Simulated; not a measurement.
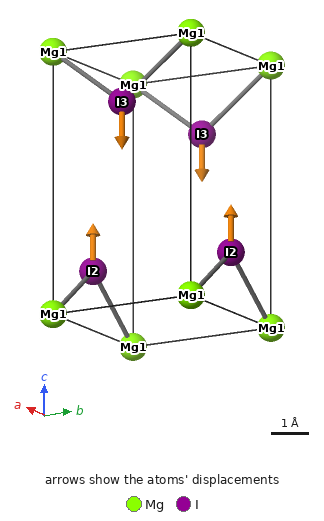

One vibrational mode of crystalline MgI₂ (a generated structure) at the zone centre. Displacements are drawn as orange arrows; their common scale and sign are arbitrary. A ball-and-stick model of the cell of the calculation, seen from a free direction.

Computed with DFT PBE, scalar-relativistic, plane waves, PAW.

The input:
```yaml
crystal:
  lattice:
    - [4.3998031325, 0.0, 0.0]
    - [0.0, 4.3998031325, 0.0]
    - [0.0, 0.0, 7.4546158994]
  atoms:
    - { symbol: Mg, position: [0.0, 0.0, 0.0] }
    - { symbol: I, position: [0.5, 0.0, 0.2258017022] }
    - { symbol: I, position: [0.0, 0.5, 0.7741982978] }
basis:
  ecutwfc: 420
kpoints:
  mp_grid: { grid: [6, 6, 4] }
hamiltonian:
  xc: pbe
scf:
  occupations: { method: fixed }
output:
  eigenvalues: true
phonons:
  method: dfpt
  dielectric: true
  rigid_motions: translations
  eigenvectors: true
  qmesh: [2, 2, 1]
  temperatures: { t_max: 1000, t_step: 100 }
  qpath:
    path:
      - [[0.0, 0.0, 0.0], [0.0, 0.5, 0.0], [0.5, 0.5, 0.0], [0.0, 0.0, 0.0], [0.0, 0.0, 0.5], [0.0, 0.5, 0.5], [0.5, 0.5, 0.5], [0.0, 0.0, 0.5]]
      - [[0.0, 0.5, 0.0], [0.0, 0.5, 0.5]]
      - [[0.5, 0.5, 0.0], [0.5, 0.5, 0.5]]
    npoints: 8
```

Command:
```bash
dft run input.yaml --threads 1 --pin off --max-ram 2048MiB --backend cpu --events-out ev --progress --plain --runs-dir out
```

Frequencies are those without the non-analytic (LO–TO) term.

> What mode is this, and where does it lie in the spectrum?

This is the A₁ mode at 94 cm⁻¹, optical level 2 of 4, counted from below, Raman-active by symmetry. The Mg atoms stay at rest; all motion is along c; atoms of one kind move against one another, with no net shift of their sublattice.

Cost: the PBE phonon run behind this took 8.2 min of wall time on one thread of Arm Neoverse V1, with a peak memory of 1.3 GiB. The host was shared, so the time is rough. The program was a development build.
